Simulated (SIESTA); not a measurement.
# PtPb: 7 runs along one coordinate

System: PtPb (F-43m, 2 atoms in the cell).
Method: Kohn-Sham DFT of a periodic cell, LDA, PseudoDojo 0.4 standard, converted to PSML, no spin polarisation (SIESTA 5.4.2).

The 7 runs differ only in the geometry, by an even scaling of the cell at fixed fractional positions. The structure was built on a prototype by a generator; it need not be a known phase.

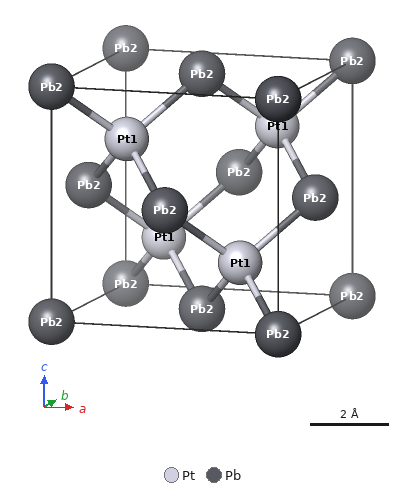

Figure 1. The structure of run 4 (ball-and-stick view of the cell 4 times as large as that of the calculation, set on its symmetry axes, seen slightly off an axis; atoms are numbered from 1 in the order of the input). An atom can appear more than once, as a periodic image.

### Input of run 4
```
SystemName                      PtPb
SystemLabel                     PtPb
NumberOfSpecies                 2
NumberOfAtoms                   2
%block ChemicalSpeciesLabel
  1  78 Pt
  2  82 Pb
%endblock ChemicalSpeciesLabel

LatticeConstant                 1.0 Ang
%block LatticeVectors
     0.0000000000     3.0737350000     3.0737350000
     3.0737350000     0.0000000000     3.0737350000
     3.0737350000     3.0737350000     0.0000000000
%endblock LatticeVectors
AtomicCoordinatesFormat         Ang
%block AtomicCoordinatesAndAtomicSpecies
     1.5368675000     1.5368675000     1.5368675000  1
     0.0000000000     0.0000000000     0.0000000000  2
%endblock AtomicCoordinatesAndAtomicSpecies

%block kgrid.MonkhorstPack
    6   0   0  0.0
    0   6   0  0.0
    0   0   6  0.0
%endblock kgrid.MonkhorstPack
XC.Functional                   LDA
XC.Authors                      PW92
PAO.BasisSize                   DZP
PAO.EnergyShift                 0.002 Ry
Mesh.Cutoff                     800 Ry
OccupationFunction              FD
ElectronicTemperature           0.05 eV
MaxSCFIterations                120
SCF.MustConverge                false
SCF.Mixer.Method                Pulay
SCF.Mixer.Weight                0.25
SCF.Mixer.History               8
SCF.DM.Tolerance                5.0e-05
SCF.H.Tolerance                 1.0e-03 eV
WriteForces                     true
Charge.Mulliken                 end
```

Command:
```bash
siesta < PtPb.fdf > PtPb.out 2>&1
```

Lattice vectors (Å) and fractional positions of run 4:
```
  -0.000000    3.073735    3.073735
   3.073735   -0.000000    3.073735
   3.073735    3.073735    0.000000
Pt  0.250000  0.250000  0.250000
Pb  0.000000  0.000000  0.000000
```

Run 3 differs from it as follows:
```diff
-     0.0000000000     3.0737350000     3.0737350000
-     3.0737350000     0.0000000000     3.0737350000
-     3.0737350000     3.0737350000     0.0000000000
+     0.0000000000     3.0531052845     3.0531052845
+     3.0531052845     0.0000000000     3.0531052845
+     3.0531052845     3.0531052845     0.0000000000
-     1.5368675000     1.5368675000     1.5368675000  1
+     1.5265526422     1.5265526422     1.5265526422  1
```

### Results, with one run withheld

| run | volume per atom (Å³) | free energy per atom, from the lowest run given (meV) | pressure (GPa) |
| --- | --- | --- | --- |
| 1 | 27.298 | 26.60 | 5.36 |
| 2 | 27.879 | 11.06 | 3.26 |
| 3 | 28.459 | ? | ? |
| 4 | 29.040 | 0.00 | −0.04 |
| 5 | 29.621 | 2.71 | −1.41 |
| 6 | 30.202 | 9.96 | −2.56 |
| 7 | 30.783 | 21.11 | −3.55 |

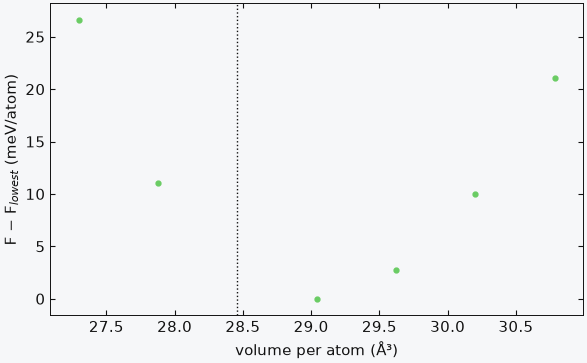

Figure 2. Free energy per atom of the runs given; the dotted line marks run 3.

Fit the runs given and predict run 3.

A cubic polynomial in V^(−2/3) (the Birch–Murnaghan form), fitted to the 6 runs given, misses them by under 0.01 meV per atom. With x = V^(−2/3) − 0.10571 Å⁻², it reads F = 0.04071 − 513.44 x + 1.3081e+06 x² + 1.3895e+07 x³ (meV per atom). At run 3 it gives 2.51 meV per atom, and the run itself gives 2.54. The slope of the fit gives a pressure −dF/dV of 1.49 GPa there, and the run prints 1.49 GPa. The fit has its minimum at 29.015 Å³ per atom, where V d²F/dV² gives 72.5 GPa: the bulk modulus at this level, since symmetry fixes the shape and the positions.

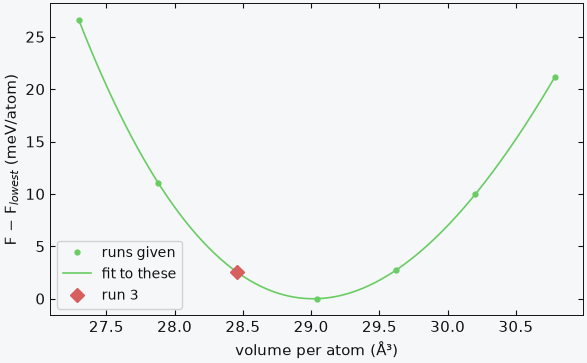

Figure 3. The fit and the withheld run.

### Some lines of the output (run 3)
```
[...]
outcell: Cell volume (Ang**3)        :     56.9187
stepf: Fermi-Dirac step function
siesta: Etot    =     -5463.911694
siesta: FreeEng =     -5463.922820
        iscf     Eharris(eV)        E_KS(eV)     FreeEng(eV)     dDmax    Ef(eV) dHmax(eV)
siesta: E_KS(eV) =            -5466.4568
siesta: E_KS - E_eggbox =     -5466.4568
siesta: Etot    =     -5466.456758
siesta: FreeEng =     -5466.470683
siesta:         Fermi =      -4.763489
siesta: Cell volume =         56.918748 Ang**3
    Orbital volume contribution        =           2.700198 eV
```

Notes: Spin–orbit coupling is left out, which matters for Pb and Pt. With a small basis of atomic orbitals these values can differ much from converged plane-wave results.

Cost: 7 timed runs behind this (LDA single point; inputs of 2 atoms) took 49 to 57 s of wall time each (median 52 s), on one thread of Intel Xeon at 2.6 GHz (Ice Lake). The hosts were shared with other jobs, which can slow a run.
